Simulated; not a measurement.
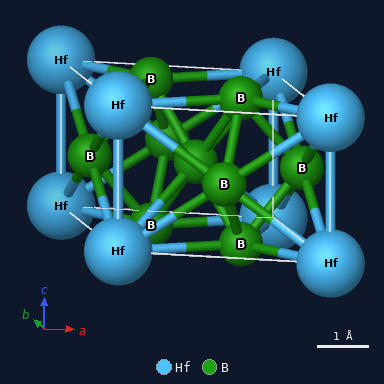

Drawn in the ball-and-stick manner and seen slightly off an axis. The edges of the conventional unit cell are marked. Cell: a = 4.33 Å, b = 4.33 Å, c = 2.94 Å, α = 90.00°, β = 90.00°, γ = 120.00°.

The initial geometry was a structure type filled with these elements by a generator (whether the compound takes this form wasn't checked). Earlier steps of the study may have refined or changed the cell and positions. The program was used for an electronic-structure calculation on it.

What is this?

Answer. This is HfB5. The space group is P6/mmm (No. 191); the lattice is primitive hexagonal. Its structure type: CaCu₅ type. The cell has 6 atoms, namely 1 Hf, 5 B. By contacts within bonding range, the coordination numbers are Hf 20 and B 8 to 9 (mean 8.4).

The calculation used DFT PBE, scalar-relativistic, plane waves, PAW, with plane-wave cutoff 420 eV, a 12×12×12 k-point grid, Gaussian smearing of 0.1 eV, no spin polarisation.

Does it come out as a metal, or with a gap?

Answer. No gap: in this calculation bands cross the Fermi level.

State the Bader charges by element.

Answer. Hf +1.54 e; B -0.52 to -0.16 e.

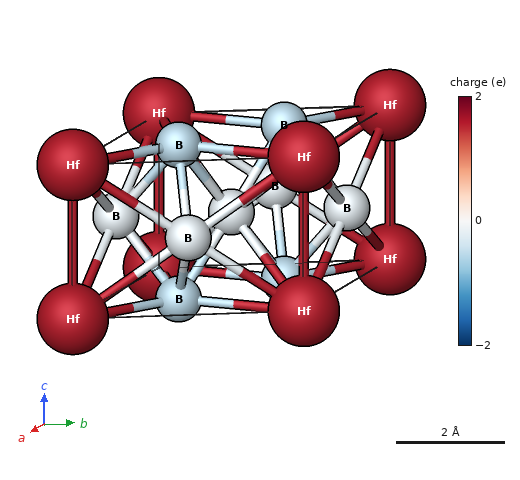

The atoms coloured by those charges. The run's cell of 6 atoms is drawn.

Is this the optimised geometry for these settings?

Answer. Yes. All forces vanish to within 0.01 eV/Å. The pressure is 0.0 GPa, close to zero.

The PBE single point behind this (6 atoms in its input) took 71 s on one thread of Intel Xeon Platinum 8488C (Sapphire Rapids), with a peak memory of 0.55 GiB. The command was `dft run input.yaml --threads 1 --pin off --max-ram 2560MiB --backend cpu --events-out ev --progress --plain --runs-dir out`. The host was shared, and the program was a development build.
